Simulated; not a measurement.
The calculation's input:

```
crystal:
  lattice:
    - [5.4755352672, 0.0, 0.0]
    - [0.0, 5.4755352672, 0.0]
    - [0.0, 0.0, 5.4755352672]
  atoms:
    - { symbol: Zr, position: [0.25, 0.25, 0.75] }
    - { symbol: Zr, position: [0.75, 0.25, 0.25] }
    - { symbol: Zr, position: [0.25, 0.75, 0.25] }
    - { symbol: Zr, position: [0.75, 0.75, 0.75] }
    - { symbol: S, position: [0.0, 0.0, 0.0] }
    - { symbol: S, position: [0.5, 0.5, 0.5] }
basis:
  ecutwfc: 420
kpoints:
  mp_grid: { grid: [8, 8, 8] }
  band_path:
    path:
      - [[0.0, 0.0, 0.0], [0.0, 0.5, 0.0], [0.5, 0.5, 0.0], [0.0, 0.0, 0.0], [0.5, 0.5, 0.5], [0.0, 0.5, 0.0]]
      - [[0.5, 0.5, 0.5], [0.5, 0.5, 0.0]]
    npoints: 14
hamiltonian:
  xc: pbe
scf:
  occupations: { method: gaussian, width: 0.1 }
  n_extra_bands: 15
output:
  forces: true
  stress: true
  eigenvalues: true
  populations: true
  dos: { projected: true, de: 0.02, nscf_kmesh: { grid: [10, 10, 10] } }
  bader: true
  write_density: true
  write_potential: true
  elf: true
  volumetric_format: npy
```

Command:

```sh
dft run input.yaml --threads 1 --pin off --max-ram 2560MiB --backend cpu --events-out ev --progress --plain --runs-dir out
```

Below, planes, directions and counts refer to the conventional cell (a = 5.48 Å, b = 5.48 Å, c = 5.48 Å, α = 90.00°, β = 90.00°, γ = 90.00°).

Space group Pn-3m; a structure generated by program, which may or may not match a known phase.

The calculation used DFT PBE, scalar-relativistic, plane waves, PAW.

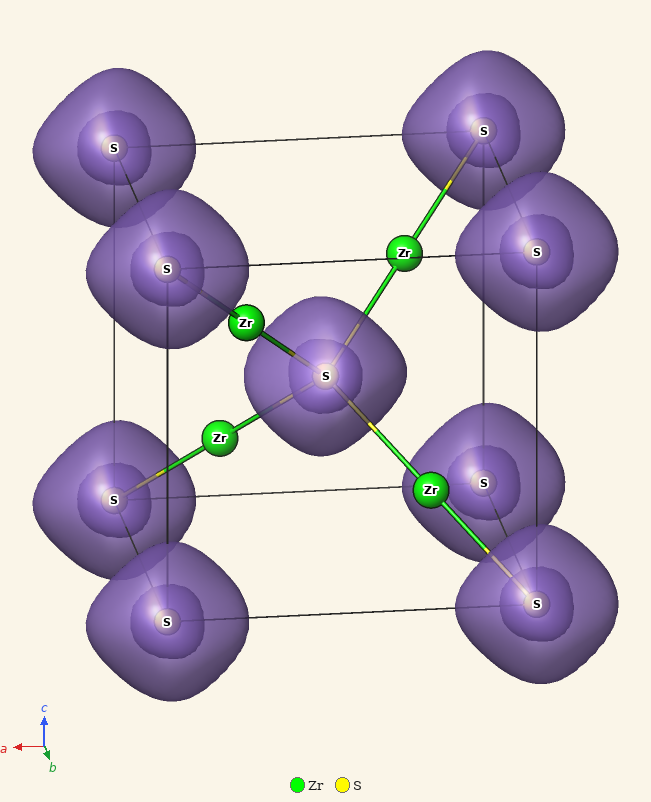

Zr$_{2}$S. Isosurface of the ELF at 0.7 (purple), seen at an oblique angle. Core shells and regions of very low density are left out. Sticks mark near contacts.

In a PAW calculation such maps are meaningful between the atoms, not at the nuclei.

Q: Where are the electrons localised?

A: The ELF exceeds this value in two regions wrapped around S (the valence shell of each), counted in one cell of 6 atoms. Regions shared between cells count once. Along the contacts the grid gives the following. Zr–S (2.37 Å): the ELF peaks at about 0.85 in the valence shell of S, 0.8 Å from its nucleus, and is about 0.35 at the midpoint.

Q: Does the calculation make it a metal, or give it a gap?

A: It has no gap at the Fermi level at this level of theory.
